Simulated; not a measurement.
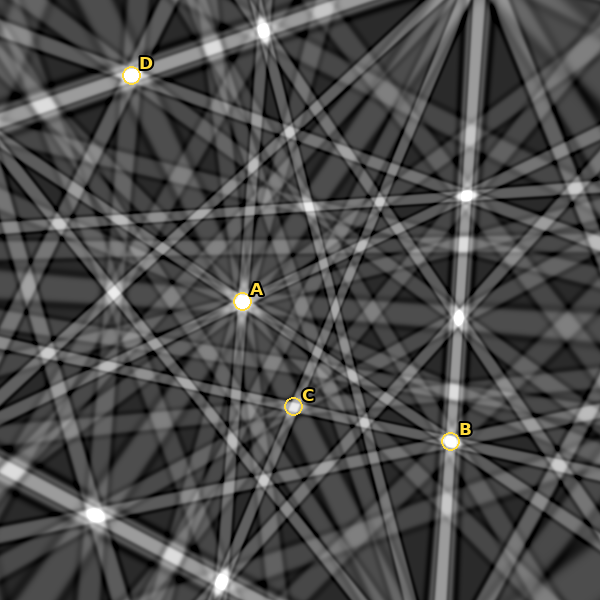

Simulated Kikuchi (electron backscatter) pattern at 30 kV: kinematic bands of width 2θ(Bragg) in gnomonic projection, seen from the camera side; the frame spans ±42° from its centre. Crystal: La, space group Pm-3n (No. 223), a = 6.46 Å. Structure: coordinates from a relaxation with DFT, PBEsol, plane waves (420 eV) with PAW, scalar-relativistic; the starting structure was generated, so it need not be a known form of this composition.

Pole A is [111] and pole B is [021].

> Index the poles C and D.

C is [121], 19.5° from A and 24.1° from B. D is [101], 35.3° from A and 71.6° from B.

> Which band joins A and B, and how wide is it?

It comes from the planes common to both zones. The strongest order is 1 1 -2 with d = 2.639 Å, so the band is 2θ = 1.5° wide (λ = 0.0698 Å).

Cost: the PBEsol relaxation behind this (8 atoms in its input) took 18 s of wall time on 4 threads of Arm Neoverse V1, with a peak memory of 0.88 GiB. The host was shared with other jobs. The program was a development build.
